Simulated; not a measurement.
**Band-structure calculation of MgO (part 2 of 2)**

MgO (F-43m, 2 atoms in the cell); DFT, HSE06, plane waves, PAW, no spin polarisation; cutoff 420 eV, 6×6×6 k-mesh, fixed occupations. The structure was built on a prototype by a generator. The geometry comes from this level: r2SCAN (a point of a series of strains).

Geometry of the input (Å; fractional positions):
```
0.0000  2.2820  2.2820
2.2820  0.0000  2.2820
2.2820  2.2820  0.0000
Mg 0.0000  0.0000  0.0000
O  0.2500  0.2500  0.2500
```

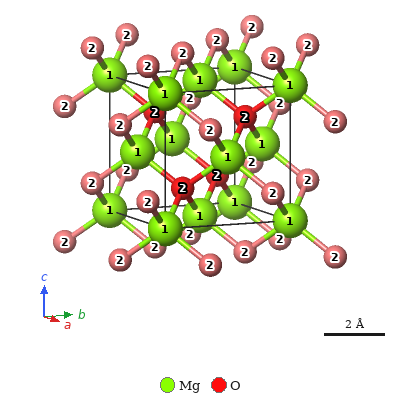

The input geometry (ball-and-stick view of the cell 4 times as large as that of the calculation, set on its symmetry axes, seen slightly off an axis; neighbours outside the cell are drawn fainter; atoms are numbered from 1 in the order of the input).

## Log, continued
```
SCF iter   1: F=—  HF=-2494.087052 eV  |F-HF|=—  |Δ(HF+E_count)|=         —  Δρ=7.32e-3  dr2=1.22e-2  ethr=7.83e-6  ⟨swp⟩=5.3  Hψ=873  notcnv=0
preconditioner: auto → none  [insulator: Δε(μ)=5.270 eV  Ē_g=19.201 eV  n_scr=8 (ndim 8)  ℏωp=21.5 eV  f_vac=0.010]
SCF iter   2: F=—  HF=-2494.083241 eV  |F-HF|=—  |Δ(HF+E_count)|=   3.81e-3  Δρ=4.55e-3  dr2=2.02e-3  ethr=7.83e-6  ⟨swp⟩=3.5  Hψ=648  notcnv=0
SCF iter   3: F=—  HF=-2494.086304 eV  |F-HF|=—  |Δ(HF+E_count)|=   3.06e-3  Δρ=1.85e-3  dr2=7.53e-4  ethr=7.83e-6  ⟨swp⟩=2.8  Hψ=475  notcnv=0
iter 4 solved again at ethr=3.12e-7 eV; its pass at ethr=4.56e-6 eV (dr2=4.99e-5 eV) is discarded
SCF iter   4: F=—  HF=-2494.086097 eV  |F-HF|=—  |Δ(HF+E_count)|=   2.07e-4  Δρ=4.15e-4  dr2=6.62e-5  ethr=3.12e-7  ⟨swp⟩=2.0  Hψ=896  notcnv=0
SCF iter   5: F=—  HF=-2494.086158 eV  |F-HF|=—  |Δ(HF+E_count)|=   6.16e-5  Δρ=3.10e-4  dr2=2.58e-5  ethr=3.06e-7  ⟨swp⟩=2.9  Hψ=470  notcnv=0
SCF iter   6: F=-2494.086151 eV  HF=-2494.086152 eV  |F-HF|=1.63e-6  |Δ(HF+E_count)|=   5.84e-6  Δρ=5.44e-5  dr2=4.16e-7  ethr=1.36e-7  ⟨swp⟩=3.0  Hψ=501  notcnv=0
SCF 2 stopped early in 6 iterations: F = -2494.086151 eV  dr2 = 4.16e-7
hybrid outer 1: dexx = +3.932e-3 eV, tail = 3.36e-5 eV
Exchange kernel: α = 0.2500, screened, ω = 0.2079 Å⁻¹, Wigner–Seitz truncation, v(0) = 1042.9051 eV·Å³, q-mesh 6×6×6, nearest image of the exchange supercell L = 19.36 Å, pair-density grid 15×15×15, without the augmentation charges, whose exchange is taken in its separable form by FFT convolution over the k-point mesh (sized by the pseudopotential files, 18×18×18 at the most), smooth part of the exact exchange by density-matrix convolution
Frozen-core exchange: fock
SCF iter   1: F=—  HF=-2494.086100 eV  |F-HF|=—  |Δ(HF+E_count)|=         —  Δρ=4.44e-5  dr2=2.16e-7  ethr=1.05e-6  ⟨swp⟩=2.0  Hψ=448  notcnv=0
preconditioner: auto → none  [insulator: Δε(μ)=5.268 eV  Ē_g=19.152 eV  n_scr=8 (ndim 8)  ℏωp=21.5 eV  f_vac=0.026]
SCF iter   2: F=—  HF=-2494.086100 eV  |F-HF|=—  |Δ(HF+E_count)|=  2.99e-10  Δρ=1.32e-5  dr2=2.49e-8  ethr=1.26e-9  ⟨swp⟩=4.0  Hψ=688  notcnv=0
SCF iter   3: F=-2494.086100 eV  HF=-2494.086100 eV  |F-HF|=3.86e-9  |Δ(HF+E_count)|=   4.65e-9  Δρ=5.25e-6  dr2=2.52e-9  ethr=1.26e-10  ⟨swp⟩=3.0  Hψ=514  notcnv=0
SCF 3 converged in 3 iterations: F = -2494.086100 eV  dr2 = 2.52e-9
  Residual-converged pass: ⟨swp⟩=3.0  Hψ=440  notcnv=0  max |occ|·‖R‖ = 2.4e-6 eV (tolerance 2.4e-6 eV)  dr2=2.48e-9  dr2_onsite=1.74e-9  max |Δocc| = 0.0e0
hybrid outer 2: dexx = +1.091e-7 eV, tail = 1.77e-8 eV, Δε = 2.09e-3 eV (about 1.02e-4 eV left of the loop's levels)
The result ahead of the solve for the band table, with the exchange loop's own table, told since no file at a place of the run's own has it by now; the run can take it back:
hybrid SCF converged: 2 outer / 9 inner (+2 warm-up), last move |dexx| = 1.09e-7 eV, tail = 1.77e-8 eV
Stability not checked: this state was not tested for a lower state beside it, because the functional holds exact exchange (a hybrid, or Hartree-Fock), whose exchange loop this test does not read (fock_operator; see scf.lower_state_search)
Free energy (F): -2494.086100 eV
Frozen-core exchange: fock
Harris-Foulkes:  -2494.086100 eV  (|F-HF|=3.86e-9)
Internal energy: -2494.086100 eV  (E = F + TS)
E sigma→0 (E₀):  -2494.086100 eV
Fermi energy:    3.438110 eV
--- Per-component energies (eV) ---
  E_band       = -381.685723
  E_kinetic    = 255.411391
  E_local      = -1867.467257  (includes V_loc(G=0)·N_el)
  E_nonlocal   = 141.348679
  E_hartree    = 666.558306
  E_xc         = -84.319554
  E_vxc        = -106.980061  (∫ρ·V_xc dr)
  E_exx        = -71.355850  (= α·E_x^exact, valence–valence)
  E_paw        = -398.744984  (= ΣΔE_a)
  E_vpaw       = 5.592283  (= ΣTr[D̂ρ^β])
  E_aug_tail   = 0.002461  (compensation charges beyond the density's cutoff)
  E_ewald      = -1135.457751
  E_core_change = -0.061541  (= ΣΔE_core)
  E_smearing   = -0.000000  (= −TS)
  E_closure    = -0.000000  (closes the sum)
  Σ components = -2494.086100   (vs F -2494.086100, Δ=4.55e-13)
--- Forces (eV/Å), atoms counted from 1 ---
  atom   1  Mg     0.00000000    -0.00000000    -0.00000000
  atom   2  O     -0.00000000     0.00000000    -0.00000000
  max |Σ_I F_I| component: 2.59e-16 eV/Å
--- Stress (GPa, compression-positive) ---
       -0.017273       0.000000      -0.000000
        0.000000      -0.017273       0.000000
       -0.000000       0.000000      -0.017273
  P = ⅓ Tr σ = -0.0173 GPa (-0.173 kbar)
--- Band table (eV; the first three rows and the last of 16) ---
  k-point 0: bands = ["-72.3921", "-37.2808", "-37.2808", "-37.2808", "-13.9335", "3.4381", "3.4381", "3.4381", "8.7063", "22.3143"]
  k-point 1: bands = ["-72.3913", "-37.2920", "-37.2824", "-37.2824", "-13.7621", "2.3630", "3.3842", "3.3842", "10.0243", "20.1993"]
  k-point 2: bands = ["-72.3896", "-37.3143", "-37.2855", "-37.2855", "-13.4005", "0.8548", "3.2812", "3.2812", "12.2651", "17.1603"]
  k-point 15: bands = ["-72.3877", "-37.3197", "-37.3018", "-37.2966", "-12.9890", "1.1775", "2.1169", "2.4136", "12.4250", "16.9391"]
NSCF: frozen V_eff on 6 k-points
hybrid SCF converged: 2 outer / 9 inner (+2 warm-up), last move |dexx| = 1.09e-7 eV, tail = 1.77e-8 eV
Stability not checked: this state was not tested for a lower state beside it, because the functional holds exact exchange (a hybrid, or Hartree-Fock), whose exchange loop this test does not read (fock_operator; see scf.lower_state_search)
Free energy (F): -2494.086100 eV
Frozen-core exchange: fock
Harris-Foulkes:  -2494.086100 eV  (|F-HF|=3.86e-9)
Internal energy: -2494.086100 eV  (E = F + TS)
E sigma→0 (E₀):  -2494.086100 eV
Fermi energy:    3.438096 eV
--- Per-component energies (eV) ---
  E_band       = -381.685723
  E_kinetic    = 255.411391
  E_local      = -1867.467257  (includes V_loc(G=0)·N_el)
  E_nonlocal   = 141.348679
  E_hartree    = 666.558306
  E_xc         = -84.319554
  E_vxc        = -106.980061  (∫ρ·V_xc dr)
  E_exx        = -71.355850  (= α·E_x^exact, valence–valence)
  E_paw        = -398.744984  (= ΣΔE_a)
  E_vpaw       = 5.592283  (= ΣTr[D̂ρ^β])
  E_aug_tail   = 0.002461  (compensation charges beyond the density's cutoff)
  E_ewald      = -1135.457751
  E_core_change = -0.061541  (= ΣΔE_core)
  E_smearing   = -0.000000  (= −TS)
  E_closure    = -0.000000  (closes the sum)
  Σ components = -2494.086100   (vs F -2494.086100, Δ=4.55e-13)
--- Forces (eV/Å), atoms counted from 1 ---
  atom   1  Mg     0.00000000    -0.00000000    -0.00000000
  atom   2  O     -0.00000000     0.00000000    -0.00000000
  max |Σ_I F_I| component: 2.59e-16 eV/Å
--- Stress (GPa, compression-positive) ---
       -0.017273       0.000000      -0.000000
        0.000000      -0.017273       0.000000
       -0.000000       0.000000      -0.017273
  P = ⅓ Tr σ = -0.0173 GPa (-0.173 kbar)
--- Band table (eV; the first three rows and the last of 16) ---
  k-point 0: bands = ["-72.3922", "-37.2809", "-37.2809", "-37.2809", "-13.9335", "3.4381", "3.4381", "3.4381", "8.7064", "22.3143", "22.3143", "22.3143"]
  k-point 1: bands = ["-72.3914", "-37.2921", "-37.2824", "-37.2824", "-13.7621", "2.3630", "3.3842", "3.3842", "10.0243", "20.1993", "21.9932", "21.9932"]
  k-point 2: bands = ["-72.3897", "-37.3144", "-37.2856", "-37.2856", "-13.4005", "0.8548", "3.2812", "3.2812", "12.2651", "17.1603", "20.5820", "20.5820"]
  k-point 15: bands = ["-72.3878", "-37.3198", "-37.3019", "-37.2967", "-12.9890", "1.1775", "2.1169", "2.4136", "12.4250", "16.9391", "19.6394", "20.0909"]
```

## File bands.tsv
```
# k_distance	band_0	band_1	band_2	band_3	band_4	band_5	band_6	band_7	band_8	band_9	band_10	band_11
# fermi_ev = 3.438096
# lock_threshold_ev = 1e-6
# [0, 0, 0] at k_distance = 0.000000
# [-0.5, -0.5, 0] at k_distance = 1.376680
# [-0.375, -0.375, 0.25] at k_distance = 1.863411
# [-0.375, 0, 0.375] at k_distance = 2.706452
# [0, 0, 0.5] at k_distance = 3.549493
# [-0.5, -0.25, 0.25] at k_distance = 4.522953
# levels_relative_to = fermi_ev
# free_energy_ev = -2494.086100
# largest_residual_norms_ev = 3.553e-5 1.056e-4 1.750e-4 2.025e-4 2.130e-4 2.959e-4 5.114e-4 7.271e-4 8.818e-4 6.893e-4 9.525e-4 1.143e-3
0.000000	-75.830265	-40.718951	-40.718951	-40.718951	-17.371550	0.000000	0.000000	0.000000	5.268255	18.876238	18.876238	18.876238
1.376680	-75.825927	-40.763262	-40.734603	-40.734603	-16.431815	-2.673027	-0.801513	-0.801513	7.919351	13.430178	16.366338	18.920657
1.863411	-75.826020	-40.757321	-40.742158	-40.731583	-16.445867	-2.212692	-1.717582	-0.599392	9.185188	13.163020	15.720738	18.061872
2.706452	-75.826020	-40.757321	-40.742158	-40.731583	-16.445867	-2.212692	-1.717582	-0.599392	9.185188	13.163020	15.720738	18.061872
3.549493	-75.827005	-40.763593	-40.725297	-40.725297	-16.646778	-3.199720	-0.206775	-0.206775	10.626438	11.626018	16.570166	16.570166
4.522953	-75.825926	-40.755162	-40.742702	-40.734821	-16.425563	-1.889866	-1.727179	-1.094139	9.425465	13.524298	15.937394	16.156381
```

## File rho_z.tsv
```
# z_ang	rho[e/angstrom^3]
# format = dft-planar-average/11
# lattice	0.000000000	2.282005663	2.282005663
# lattice	2.282005663	0.000000000	2.282005663
# lattice	2.282005663	2.282005663	0.000000000
# sites	2
# site	12	0.000000000	0.000000000	0.000000000
# site	8	1.141002831	1.141002831	1.141002831
0.000000	1.647522e0
0.134468	1.610590e0
0.268937	1.411497e0
0.403405	1.175997e0
0.537874	1.002594e0
0.672342	9.123314e-1
0.806811	8.630720e-1
0.941279	8.012385e-1
1.075748	7.013734e-1
1.210216	5.707541e-1
1.344685	4.346055e-1
1.479153	3.180058e-1
1.613622	2.316074e-1
1.748090	1.714737e-1
1.882559	1.301095e-1
2.017027	1.029783e-1
2.151496	8.783855e-2
2.285964	8.518600e-2
2.420433	1.059494e-1
2.554901	1.836444e-1
2.689369	3.689534e-1
2.823838	6.882790e-1
2.958306	1.093198e0
3.092775	1.457843e0
```

## File v_z.tsv
```
# z_ang	v_es[eV]	v_tot[eV]
# format = dft-planar-average/11
# xc	hse06
# density_cutoff_ev	1680
# datasets	Mg=:simpson_from_first_knot:soft:fock:shift=0	O=:simpson_from_first_knot:soft:fock:shift=0
# lattice	0.000000000	2.282005663	2.282005663
# lattice	2.282005663	0.000000000	2.282005663
# lattice	2.282005663	2.282005663	0.000000000
# sites	2
# site	12	0.000000000	0.000000000	0.000000000
# site	8	1.141002831	1.141002831	1.141002831
0.000000	-3.725803e0	-1.247758e1
0.134468	-4.342900e0	-1.352805e1
0.268937	-4.370374e0	-1.389149e1
0.403405	-3.760680e0	-1.347417e1
0.537874	-2.752730e0	-1.253094e1
0.672342	-1.545270e0	-1.122783e1
0.806811	-2.347308e-1	-9.677537e0
0.941279	1.151843e0	-8.010114e0
1.075748	2.663106e0	-6.168868e0
1.210216	4.278147e0	-4.155664e0
1.344685	5.908070e0	-2.111573e0
1.479153	7.451137e0	-1.046339e-1
1.613622	8.624135e0	1.569357e0
1.748090	8.986401e0	2.366670e0
1.882559	8.727170e0	2.495064e0
2.017027	8.237360e0	2.324682e0
2.151496	7.542634e0	1.774899e0
2.285964	6.640756e0	9.248540e-1
2.420433	5.431208e0	-2.982420e-1
2.554901	3.859740e0	-2.146539e0
2.689369	1.985587e0	-4.548465e0
2.823838	4.244115e-2	-7.066254e0
2.958306	-1.679862e0	-9.367252e0
3.092775	-2.878857e0	-1.113388e1
```

## Key numbers

- outcome: converged
- space group (tolerance 0.01 Å): F-43m (216)
- electrons treated: 16
- free energy: −2494.0861 eV
- Fermi energy: 3.438 eV
- gap on the k-point mesh: 5.27 eV
- pressure: −0.02 GPa
- largest force (length of the vector): under 0.001 eV/Å
- hardware: 2 threads of an x86-64 CPU, shared host
- wall time: 29 s (CPU time 45 s)
- peak memory: 0.7 GiB

## Remarks

Warnings of the run: the exchange loop's threshold is looser than advised for the stress; the SCF threshold is looser than advised for the printed stress.
